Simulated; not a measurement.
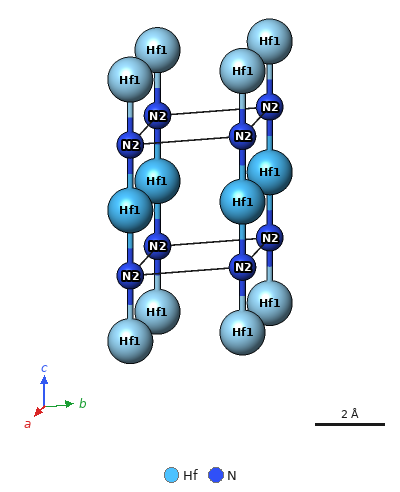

*The input geometry (ball-and-stick view of the cell of the calculation, seen slightly off an axis; neighbours outside the cell are drawn fainter; atoms are numbered from 1 in the order of the input).*

Near neighbours in the crystal (not all of them lie inside the picture): Hf has 2 N at 1.98 Å; N has 2 Hf at 1.98 Å.

**Band-structure calculation of HfN**

The run: band-structure calculation of HfN (P6/mmm, 2 atoms in the cell). Method and program: DFT PBE, scalar-relativistic, plane waves, PAW, no spin polarisation.

The structure was made by a generator, so it may or may not be a known phase. Figures and captions count atoms from 1; the log counts them from 0 in places.

The input:
```yaml
crystal:
  lattice:
    - [3.433205905, 0.0, 0.0]
    - [-1.7166029525, 2.9732435301, 0.0]
    - [0.0, 0.0, 3.9698168701]
  atoms:
    - { symbol: Hf, position: [0.0, 0.0, 0.5] }
    - { symbol: "N", position: [0.0, 0.0, 0.0] }
basis:
  ecutwfc: 420
kpoints:
  mp_grid: { grid: [18, 18, 14] }
  band_path:
    path:
      - [[0.0, 0.0, 0.0], [0.5, 0.0, 0.0], [0.33333333, 0.33333333, 0.0], [0.0, 0.0, 0.0], [0.0, 0.0, 0.5], [0.5, 0.0, 0.5], [0.33333333, 0.33333333, 0.5], [0.0, 0.0, 0.5]]
      - [[0.5, 0.0, 0.5], [0.5, 0.0, 0.0]]
      - [[0.33333333, 0.33333333, 0.5], [0.33333333, 0.33333333, 0.0]]
    npoints: 14
hamiltonian:
  xc: pbe
scf:
  occupations: { method: gaussian, width: 0.1 }
  n_extra_bands: 6
output:
  forces: true
  stress: true
  eigenvalues: true
  populations: true
  dos: { projected: true, de: 0.02, nscf_kmesh: { grid: [22, 22, 17] } }
  bader: true
  write_density: true
  write_potential: true
  elf: true
  volumetric_format: npy
```

Command:
```bash
dft run input.yaml --threads 1 --pin off --max-ram 2048MiB --backend cpu --events-out ev --progress --plain --runs-dir out
```

Output:
```
scf.n_extra_bands = 6 over 16 filled bands (N_el = 31.0): the run solves 22 bands
Engine: dft, x86_64-unknown-linux-gnu
Pseudopotentials: kind: paw
Pseudopotential: Hf, paw, valence charge 26, recommended cutoff 420 eV (normal), Hf.paw
Pseudopotential: N, paw, valence charge 5, recommended cutoff 420 eV (normal), N.paw
Functional definition: PBE
  parameter kappa = 0.804
  parameter beta = 0.06672455060314922
  exchange = pbe_x(kappa = kappa, mu = beta*pi^2/3)
  correlation = pbe_c(beta = beta)
Crystal: 2 atoms, lattice volume = 40.523 Å³
Basis set: ecut = 420 eV, 793 PW (Γ), exchange–correlation on 48×48×54 points (8 copies of the dense FFT grid, shifted against one another)
Bands: 22, of which v1, the nominal top of the filled ones, is band 16 counted from 1 (15 counted from 0)
Symmetry: 24 space group operations
Space group: P6/mmm (ITA 191), of the structure as read, at distance tolerance 3.4e-5 Å
k-points: 296 of 4536
Non-local potential: Hf, projectors of the file, l = 0: 3, l = 1: 2, l = 2: 2, l = 3: 3
Non-local potential: N, projectors of the file, l = 0: 2, l = 1: 2, l = 2: 1
PAW form: soft (Blöchl's): semilocal exchange-correlation on the pseudo side does not see the compensation charge
PAW one-centre angular grid: Hf, 590 points (default); XC on 64 Gauss nodes
PAW one-centre angular grid: N, 110 points (default); XC on 64 Gauss nodes
Initial density: superposition of atomic densities (neutral atoms: chi_scale 0, normalization atom), corrected by the library's trained network
Initial wavefunctions: pseudopotential atomic-orbital guess
Functional: x = pbe(κ = 0.804, μ = 0.2195149727645171), c = pbe(β = 0.06672455060314922)
SCF iter   1: F=—  HF=-16104.141807 eV  |F-HF|=—  |Δ(HF+E_count)|=         —  Δρ=1.63e-2  dr2=2.04e-1  ethr=1.77e-3  ⟨swp⟩=4.8  Hψ=25488  notcnv=0  defer=12
preconditioner: auto → none  [metal: Δε(μ)=0.004 eV  Ē_g=18.441 eV  σ=0.100 eV  W_gap=0.02  n_scr=8 (ndim 8)  ℏωp=31.4 eV  f_vac=0.009  D(μ)=2.08/eV (n_scr^D=20)  sad-step TF]
SCF iter   2: F=—  HF=-16104.134393 eV  |F-HF|=—  |Δ(HF+E_count)|=   7.41e-3  Δρ=1.33e-2  dr2=1.36e-1  ethr=6.59e-4  ⟨swp⟩=1.0  Hψ=8883  notcnv=0  defer=37
SCF iter   3: F=—  HF=-16104.122690 eV  |F-HF|=—  |Δ(HF+E_count)|=   1.17e-2  Δρ=5.01e-3  dr2=1.29e-2  ethr=4.37e-4  ⟨swp⟩=1.2  Hψ=6176  notcnv=0  defer=37
SCF iter   4: F=—  HF=-16104.118866 eV  |F-HF|=—  |Δ(HF+E_count)|=   3.82e-3  Δρ=2.06e-3  dr2=2.14e-3  ethr=4.15e-5  ⟨swp⟩=2.5  Hψ=11062  notcnv=0  defer=37
SCF iter   5: F=—  HF=-16104.118691 eV  |F-HF|=—  |Δ(HF+E_count)|=   1.75e-4  Δρ=3.29e-4  dr2=3.47e-5  ethr=6.92e-6  ⟨swp⟩=2.0  Hψ=9120  notcnv=0  defer=45
SCF iter   6: F=—  HF=-16104.118782 eV  |F-HF|=—  |Δ(HF+E_count)|=   9.11e-5  Δρ=1.12e-4  dr2=2.21e-6  ethr=1.12e-7  ⟨swp⟩=2.0  Hψ=10520  notcnv=0  defer=47
SCF iter   7: F=—  HF=-16104.118784 eV  |F-HF|=—  |Δ(HF+E_count)|=   1.64e-6  Δρ=2.22e-5  dr2=2.70e-7  ethr=7.13e-9  ⟨swp⟩=2.1  Hψ=7835  notcnv=0  defer=47
SCF iter   8: F=-16104.118784 eV  HF=-16104.118784 eV  |F-HF|=5.45e-9  |Δ(HF+E_count)|=   1.50e-8  Δρ=4.44e-6  dr2=9.14e-9  ethr=3.23e-10  ⟨swp⟩=11.2  Hψ=41700  notcnv=0
SCF 1 converged in 8 iterations: F = -16104.118784 eV  dr2 = 9.14e-9
  greatest PAW one-centre occupation: 0.999 electrons in one spin orbital (limit 2), on the Hf atom at site 0 (counted from 0), in its partial waves of l = 0
```

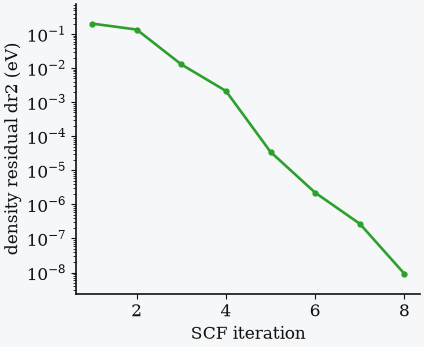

*Convergence of the self-consistent field: density residual dr2 against the SCF iteration.*

The residual falls at every step.

```
NSCF: frozen V_eff on 129 k-points
NSCF: frozen V_eff on 468 k-points
SCF converged after 8 iterations
Free energy (F): -16104.118784 eV
Harris-Foulkes:  -16104.118784 eV  (|F-HF|=5.45e-9)
Internal energy: -16104.109594 eV  (E = F + TS)
E sigma→0 (E₀):  -16104.114189 eV
Entropy (-TS):   -0.009190 eV (-4.595 meV/atom)
Fermi energy:    10.538992 eV
--- Per-component energies (eV) ---
  E_band       = -176.800970
  E_kinetic    = 548.244626
  E_local      = -6667.009094  (includes V_loc(G=0)·N_el)
  E_nonlocal   = -1196.714513
  E_hartree    = 3037.279374
  E_xc         = -357.390631
  E_vxc        = -338.672852  (∫ρ·V_xc dr)
  E_paw        = -7054.896754  (= ΣΔE_a)
  E_vpaw       = 1402.790641  (= ΣTr[D̂ρ^β])
  E_aug_tail   = 0.000090  (compensation charges beyond the density's cutoff)
  E_ewald      = -4413.622693
  E_smearing   = -0.009190  (= −TS)
  E_closure    = -0.000000  (closes the sum)
  Σ components = -16104.118784   (vs F -16104.118784, Δ=0.00e0)
--- Forces (eV/Å), atoms counted from 1 ---
  atom   1  Hf     0.00000000     0.00000000     0.00000000
  atom   2  N     -0.00000000    -0.00000000     0.00000000
  max |Σ_I F_I| component: 3.60e-33 eV/Å
--- Stress (GPa, compression-positive) ---
       -0.000250      -0.000000       0.000000
       -0.000000      -0.000250       0.000000
        0.000000       0.000000       0.001097
  P = ⅓ Tr σ = 0.0002 GPa (0.002 kbar)
--- Band table (eV; the first three rows and the last of 296) ---
  k-point 0: bands = ["-51.0420", "-19.7262", "-19.7262", "-19.5924", "-2.8294", "-1.1522", "-1.1109", "-0.9743", "-0.9743", "-0.9115", "-0.8786", "-0.8786", "7.1234", "10.5377", "10.9377", "10.9377", "12.4249", "12.4249", "14.8079", "14.8079", "19.4240", "20.2203"]
  k-point 1: bands = ["-51.0420", "-19.7259", "-19.7259", "-19.5981", "-2.7659", "-1.1522", "-1.1109", "-0.9744", "-0.9744", "-0.9018", "-0.8778", "-0.8778", "7.1325", "10.2758", "10.8254", "10.8254", "12.4311", "12.4311", "14.9905", "14.9905", "18.7839", "20.9163"]
  k-point 2: bands = ["-51.0419", "-19.7251", "-19.7251", "-19.6140", "-2.5851", "-1.1522", "-1.1109", "-0.9745", "-0.9745", "-0.8754", "-0.8754", "-0.8693", "7.1537", "9.5920", "10.5505", "10.5505", "12.4488", "12.4488", "15.4700", "15.4700", "17.9430", "21.9147"]
  k-point 295: bands = ["-51.0264", "-19.9065", "-19.9065", "-19.6601", "-1.4450", "-1.1453", "-1.1220", "-0.9704", "-0.9704", "-0.8713", "-0.8713", "0.1802", "6.2469", "7.7613", "7.7613", "11.4476", "11.4476", "15.7886", "17.0524", "17.0524", "19.2293", "19.2293"]
--- Löwdin populations: 2 sites ---
  site symbol       q [e]
     0     Hf     25.3559
     1      N      5.5721
  spilling = 0.002321 (of n_electrons = 31.000000)
--- Bader charges: 2 sites ---
  site symbol  charge [e]  shift [e]
     0     Hf      1.2349     0.0049
     1      N     -1.2349     0.0049
  estimated error of the sums over rays = 4.1e-4 e
```

File bader_charges.tsv:
```
# site	symbol	x_ang	y_ang	z_ang	partial_charge_e	electrons	volume_ang3	relative_density_drop	shared_charge_e	partial_wave_shift_e
# quadrature_error_electrons = 4.1e-4
0	Hf	0.0000	0.0000	1.9849	1.23494	70.76506	22.53	-	1.23494	0.00494
1	N	0.0000	0.0000	0.0000	-1.23494	8.23494	17.99	-	-1.23494	0.00494
```

File populations.tsv:
```
# site	symbol	l	j	q
# orbitals = lowdin
# n_electrons = 31.000000
# spilling = 0.002321
0	Hf	0_5S	-	1.967896
0	Hf	0_6S	-	0.821876
0	Hf	1_5P	-	5.965927
0	Hf	2_5D	-	2.609491
0	Hf	3_4F	-	13.990709
1	N	0_2S	-	1.640624
1	N	1_2P	-	3.931524
```

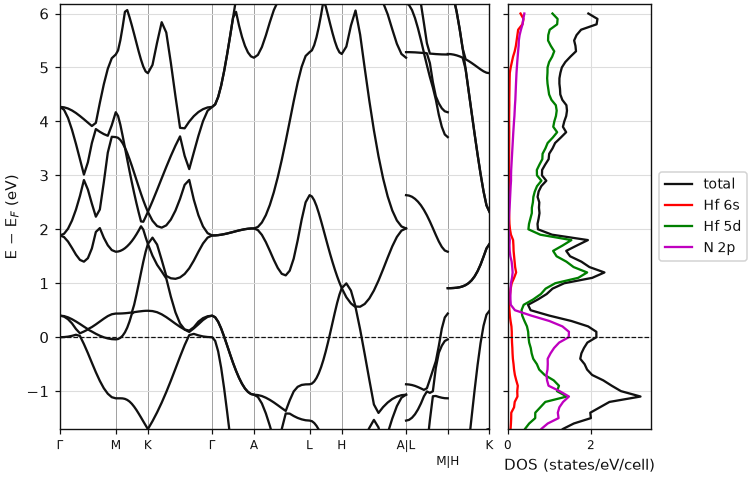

*Band structure along Γ–M–K–Γ–A–L–H–A|L–M|H–K and density of states (projected on Löwdin-orthogonalised atomic shells), with energies from the Fermi level.*

Bands cross the Fermi level: a metal at this level of theory.

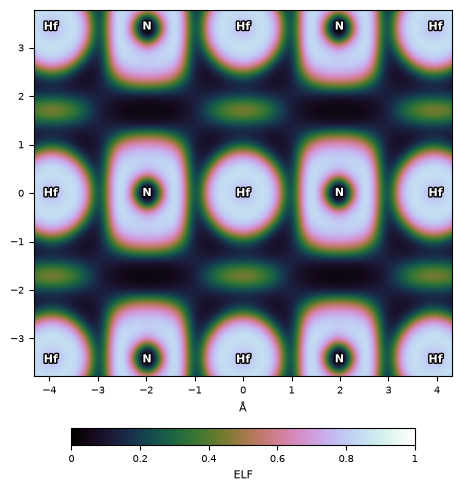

*ELF on the (11̄0) plane of the conventional cell.*

The section cuts through Hf and N sites. Hf–N (1.98 Å): the ELF peaks at about 0.85 in the valence shell of N, 0.6 Å from its nucleus, and drops to about 0.25 between the two atoms; a polar contact without a shared pair, in a metal. The strong features right at Hf lie inside the PAW spheres (semicore, d or f shells) and say nothing about bonding. In a PAW calculation such maps are meaningful between the atoms, not at the nuclei.

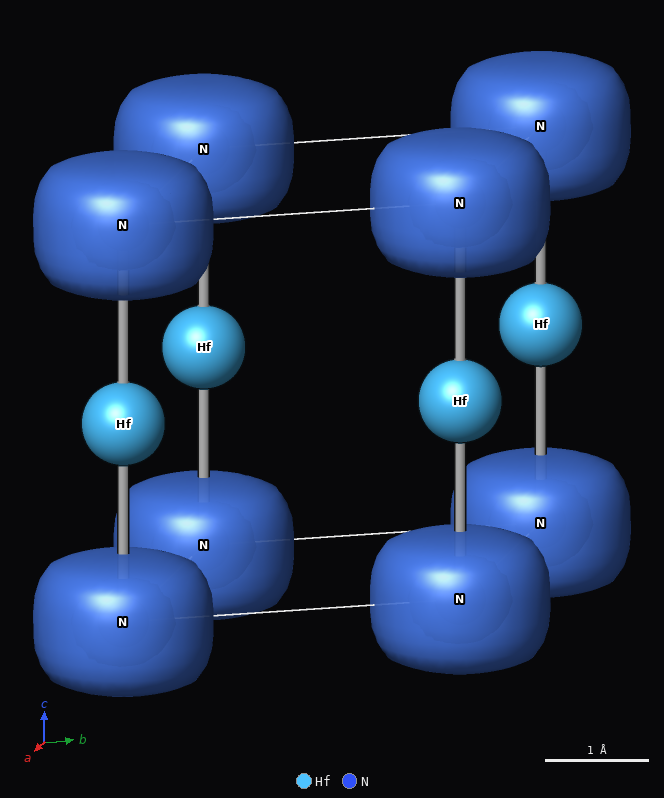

*Isosurface of the electron localisation function at 0.75 (blue), seen slightly off an axis. Core shells and regions of very low density are left out. Sticks mark near contacts. The outline is the cell set on symmetry axes.*

Values along some short contacts: Hf–N (1.98 Å): the ELF peaks at about 0.85 in the valence shell of N, 0.6 Å from its nucleus, and drops to about 0.25 between the two atoms (a polar contact without a shared pair, in a metal).

Key numbers:

- outcome: converged
- space group (tolerance 0.01 Å): P6/mmm (191)
- electrons treated: 31
- free energy: −16104.1188 eV
- Fermi energy: 10.539 eV
- gap on the k-point mesh: none (metallic)
- pressure: 0.00 GPa
- largest force (length of the vector): under 0.001 eV/Å
- hardware: 1 thread of Intel Xeon (Granite Rapids), 192 GiB of memory available, shared host
- wall time: 31 s
- peak memory: 0.6 GiB

Notes:

Spin–orbit coupling is left out, which matters for Hf. The cell holds an odd number of electrons but the run has no spin polarisation.
